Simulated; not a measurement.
```cif
data_structure
_symmetry_space_group_name_H-M 'P 1'
_symmetry_Int_Tables_number 1
_cell_length_a 5.8311
_cell_length_b 8.2453
_cell_length_c 2.9153
_cell_angle_alpha 90.000
_cell_angle_beta 90.000
_cell_angle_gamma 90.000
_cell_volume 140.17
loop_
_atom_site_label
_atom_site_type_symbol
_atom_site_fract_x
_atom_site_fract_y
_atom_site_fract_z
_atom_site_occupancy
Al1 Al 0.00000 0.00000 0.00000 1
Al2 Al 0.50000 0.50000 0.00000 1
Al3 Al 0.25000 0.25000 0.50000 1
Al4 Al 0.75000 0.75000 0.50000 1
Al5 Al 0.25000 0.75000 0.50000 1
Al6 Al 0.75000 0.25000 0.50000 1
Ga1 Ga 0.00000 0.50000 0.00000 1
Ga2 Ga 0.50000 0.00000 0.00000 1
N1 N 0.00000 0.24635 0.00000 1
N2 N 0.50000 0.74635 0.00000 1
N3 N 0.00000 0.75365 0.00000 1
N4 N 0.50000 0.25365 0.00000 1
N5 N 0.25749 0.50000 0.50000 1
N6 N 0.75749 0.00000 0.50000 1
N7 N 0.24251 0.00000 0.50000 1
N8 N 0.74251 0.50000 0.50000 1
```

Space group Cmmm; a structure generated by program, which may or may not match a known phase.

Computed with an electronic-structure code, DFT PBE, scalar-relativistic, plane waves, PAW.

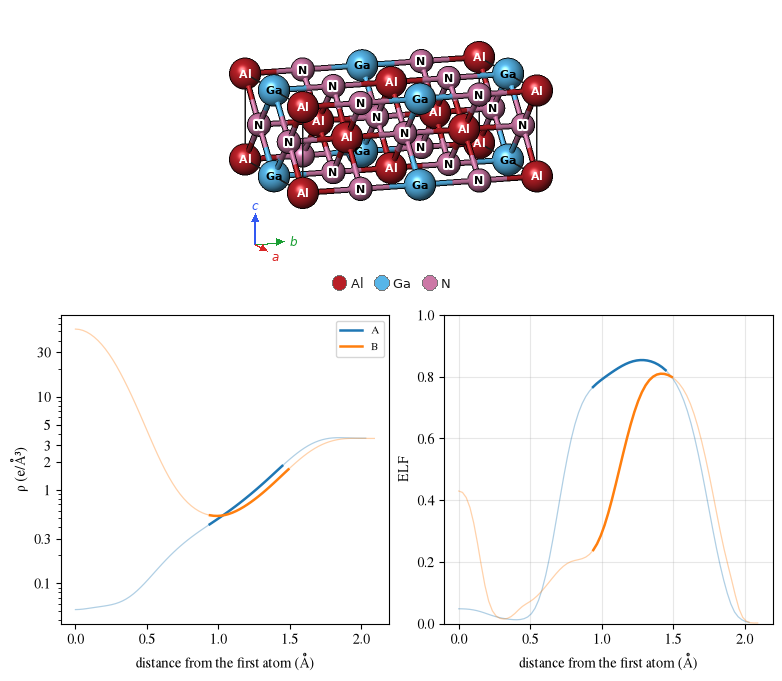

Al₃GaN₄. Valence electron density and ELF along straight lines between neighbouring atoms. Thin, pale parts lie inside the atomic spheres. The structure is drawn too.

The density is the valence pseudo-density of a PAW calculation; it isn't the true density close to the nuclei.

**Which curve belongs to which contact (Al–N and Ga–N)? The first atom named is at distance zero.**

Curve A: Al–N (2.03 Å): the density is about 0.51 e/Å³ at the midpoint; the ELF peaks at about 0.85 in the valence shell of N, 0.8 Å from its nucleus, and is about 0.80 at the midpoint. Curve B: Ga–N (2.09 Å): ρ is about 0.54 e/Å³ halfway; the ELF peaks at about 0.80 in the valence shell of N, 0.7 Å from its nucleus, and is about 0.35 at the midpoint.

The PBE single point behind this (8 atoms in its input) needed 2.2 min on one thread of Intel Xeon at 2.7 GHz, with a peak memory of 0.56 GiB. Launch command: `dft run input.yaml --threads 1 --pin off --max-ram 2560MiB --backend cpu --events-out ev --progress --plain --runs-dir out`. The host was shared, and the program was a development build.
